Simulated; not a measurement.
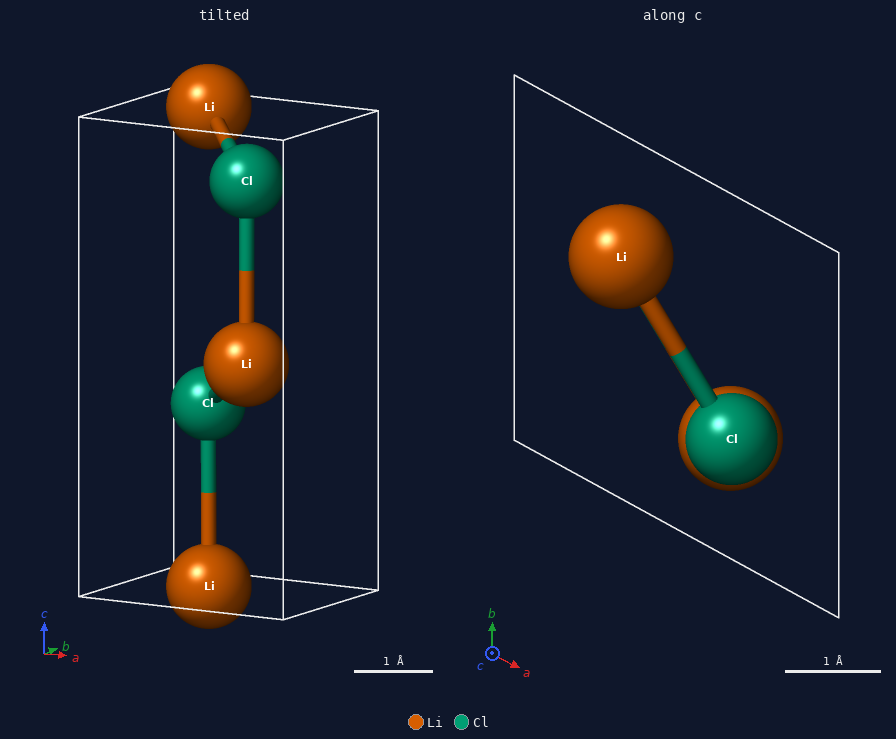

The image is a ball-and-stick drawing of a crystal, viewed slightly off an axis and along the c axis. The unit cell is outlined; an atom on or near a face, edge or corner is repeated at each equivalent position.

LiCl, a = 3.895 Å, b = 3.844 Å, c = 6.224 Å, α = 90.00°, β = 90.00°, γ = 118.71°. Strictly the space group is P2_1 (No. 4, within 0.01 Å). It is a distorted form of a primitive hexagonal structure, space group P6_3mc (No. 186) within 0.25 Å: wurtzite. Provenance: a structure type filled with these elements by a generator (whether the compound takes this form wasn't checked). The cell was then strained or its atoms displaced on purpose. A calculation with the program used it as input.

This one geometry was computed with an electronic-structure code (DFT, plane waves, PAW) at three levels of theory: HSE06, PBE and r2SCAN. It was relaxed with r2SCAN and then strained.

**How does the band gap change with the level of theory?**

PBE: a gap of 6.02 eV, direct; r2SCAN: a gap of 6.68 eV, direct; HSE06: a gap of 7.35 eV, direct.

**Collect the results in a table.**

| level | cutoff (eV) | k-mesh of the run's cell | gap (eV) | pressure (GPa) |
| --- | --- | --- | --- | --- |
| HSE06 | 420 | 6×6×4 | 7.35 | 0.2 |
| PBE | 420 | 12×12×4 | 6.02 | 0.7 |
| r2SCAN | 500 | 12×12×4 | 6.68 | 0.0 |

Gaps are taken on the k-mesh, the band path or extra points of each run.

Wall time of the runs with 4 atoms in the input: PBE single point, 8.8 s; r2SCAN single point, 20 s; HSE06 single point, 87 s. They ran on 4 threads of Arm Neoverse V1. Launch command: `dft run input.yaml --threads 4 --pin off --max-ram 4608MiB --backend cpu --events-out ev --progress --plain --runs-dir out`. The times give a sense of scale, and aren't a controlled comparison. The hosts were shared with other jobs. The program was a development build.
